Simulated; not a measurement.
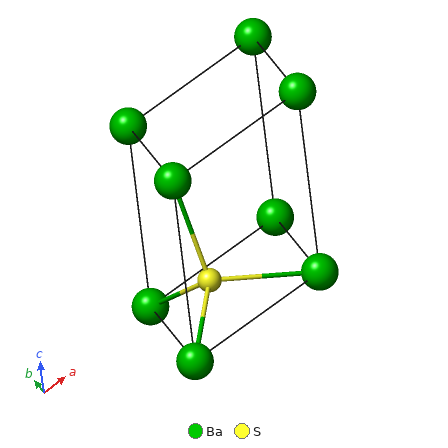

System: BaS, space group F-43m (No. 216) (cell built by us, not taken from a database). The picture shows the cell.

Structure:
```
CELL_PARAMETERS angstrom
0.00000 3.51818 3.51818
3.51818 0.00000 3.51818
3.51818 3.51818 0.00000
ATOMIC_POSITIONS crystal
Ba 0.00000 0.00000 0.00000
S 0.25000 0.25000 0.25000
```

Computed with an electronic-structure code: plane-wave density functional theory, PAW datasets, fixed occupations: proper piezoelectric stress tensor with relaxed ions (rows x y z of polarisation, columns xx yy zz yz xz xy, engineering shears) from finite strains and Berry phases. Level: PBE, no spin polarisation.

PAW set soft_2; wave cutoff 420 eV; k mesh 8×8×8.

What does the calculation give for the piezoelectric tensor e in Voigt notation?

The largest components, equal in size at 0.170 C/m², are e14, e25 and e36. Three components exceed 1 % of the largest: e14 = 0.170, e25 = 0.170, e36 = 0.170 C/m².

```csv
,xx,yy,zz,yz,xz,xy
x,0.000,0.000,0.000,0.170,0.000,0.000
y,0.000,0.000,0.000,0.000,0.170,0.000
z,0.000,0.000,0.000,0.000,0.000,0.170
```

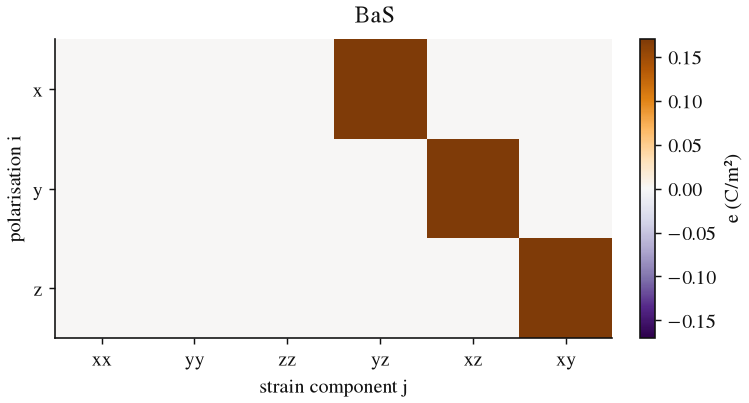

The PBE elastic-constant run behind this (2 atoms in its input) took 30 s (wall time) on 4 threads of Arm Neoverse V2, with a peak memory of 0.61 GiB. The command was `dft run input.yaml --threads 4 --pin off --max-ram 9216MiB --backend cpu --events-out ev --progress --plain --runs-dir out`. The host was shared with other jobs. The program was a development build.
